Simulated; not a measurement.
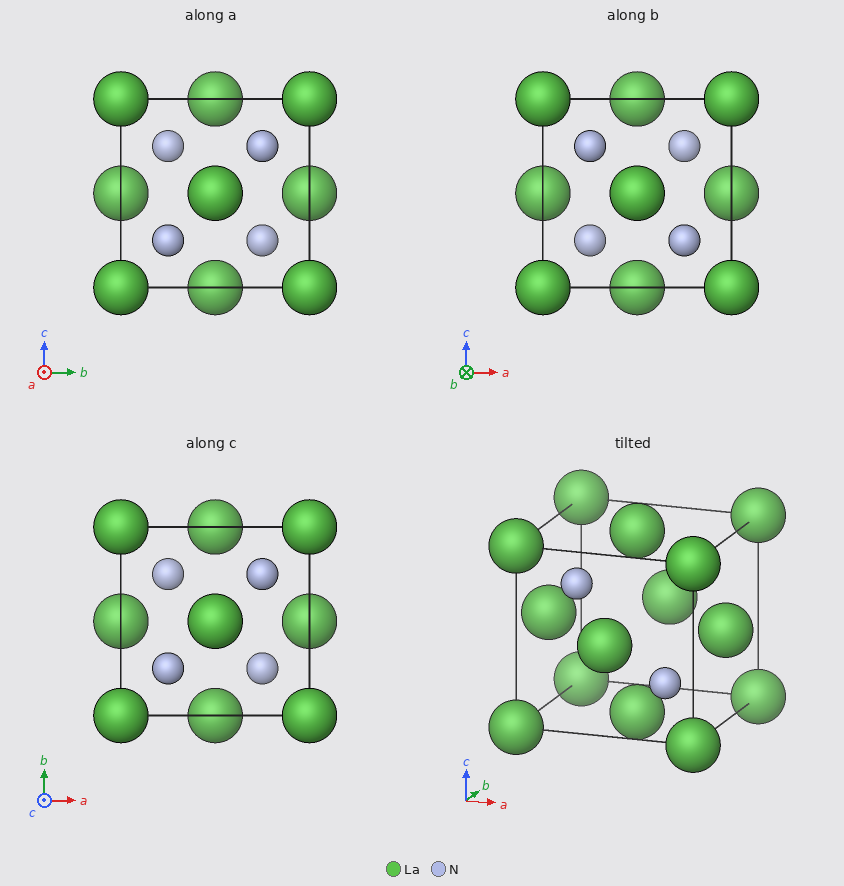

View along the a axis, along the b axis, along the c axis and slightly off an axis, drawn as a spheres-only model. The edges of the conventional unit cell are marked.

Lattice parameters: a = 5.6129 Å, b = 5.6129 Å, c = 5.6129 Å, α = 90.000°, β = 90.000°, γ = 90.000°.

> Transcribe the picture into a CIF with its space group and independent sites.

```cif
data_structure
_symmetry_space_group_name_H-M 'F -4 3 m'
_symmetry_Int_Tables_number 216
_cell_length_a 5.6129
_cell_length_b 5.6129
_cell_length_c 5.6129
_cell_angle_alpha 90.000
_cell_angle_beta 90.000
_cell_angle_gamma 90.000
_cell_volume 176.83
loop_
_atom_site_label
_atom_site_type_symbol
_atom_site_symmetry_multiplicity
_atom_site_Wyckoff_symbol
_atom_site_fract_x
_atom_site_fract_y
_atom_site_fract_z
_atom_site_occupancy
La1 La 4 a 0.0000 0.0000 0.0000 1
N1 N 4 d 0.2500 0.2500 0.7500 1
```

The cell started as a structure type filled with these elements by a generator (whether the compound takes this form wasn't checked). Earlier steps of the study may have refined or changed the cell and positions. It went into a calculation with the program.

Cost: the run behind this (2 atoms in its input) took 28 s of wall time on one thread (processor not recorded). Command: `dft run input.yaml --threads 1 --pin off --max-ram 2048MiB --backend cpu --events-out ev --progress --plain --runs-dir out`. The program was a development build.
